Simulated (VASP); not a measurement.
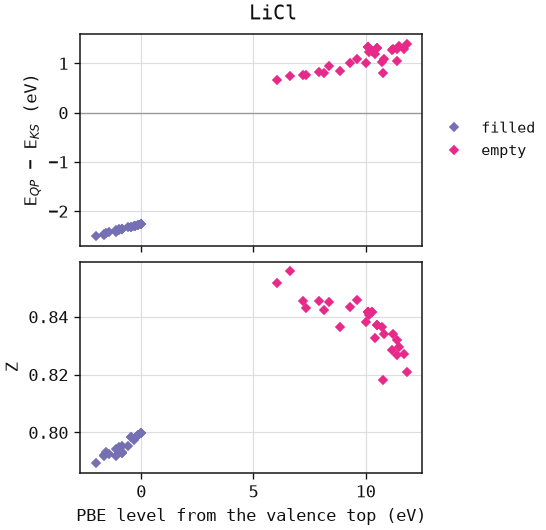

Quasiparticle corrections against the Kohn-Sham levels, at the k points for which they were computed, with the renormalisation factor Z below.

Input of the run:

INCAR:
```
ENCUT = 500.000000
ENCUTGW = 220.000000
SIGMA = 0.010000
EDIFF = 1.00e-07
ALGO = EVGW0
GGA = PE
PREC = Accurate
PRECFOCK = Fast
ISMEAR = 0
ISTART = 1
NBANDS = 307
NELM = 120
NOMEGA = 64
NBANDSGW = 13
LASPH = .TRUE.
LCHARG = .FALSE.
LWAVE = .FALSE.
LREAL = .FALSE.
NELMGW = 1
ENCUTGWSOFT = 220
```

KPOINTS:
```
KPOINTS created by Atomic Simulation Environment
0
Gamma
4 4 4
0 0 0
```

POSCAR:
```
Li Cl
 1.0000000000000000
    -0.0000000000000000    2.7330425338988040    2.7330425338988040
     2.7330425338988040   -0.0000000000000000    2.7330425338988040
     2.7330425338988040    2.7330425338988040    0.0000000000000000
 Li  Cl
   1   1
Cartesian
  0.0000000000000000  0.0000000000000000  0.0000000000000000
  1.3665212669494020  1.3665212669494020  1.3665212669494020
```

Run as:
```bash
mpirun -np 1 vasp_std
```

System: LiCl, space group F-43m, 2 atoms in the cell, zincblende type.

Method: G0W0 on PBE, plane waves, PAW, 4×4×4 k mesh, 500 eV cutoff, Gaussian smearing of 0.01 eV (VASP).

**What are the Kohn-Sham and quasiparticle gaps on the mesh?**

The gap on the mesh goes from 6.05 eV in PBE to 8.96 eV, an opening of 2.92 eV before rounding.

**Would a rigid shift of the empty bands (a scissor) do within 3 eV of the edges?**

A rigid shift nearly does: within 3 eV of the edges the corrections spread by only 0.24 eV among the filled and 0.28 eV among the empty levels.

**What is Z at the band edges?**

Z is 0.80 at the valence top and 0.85 at the conduction bottom.

**How is the correction shared between the two band edges?**

The valence top moves by −2.26 eV and the conduction bottom by +0.66 eV.

These values hold for 302 empty bands and a screening cutoff of 220 eV on this mesh, not for the basis limit.

Time and hardware: the VASP run behind this (2 atoms in its input) needed 3.8 min on one MPI rank of Intel Xeon Platinum 8488C. The host was shared with other jobs, which can slow a run.
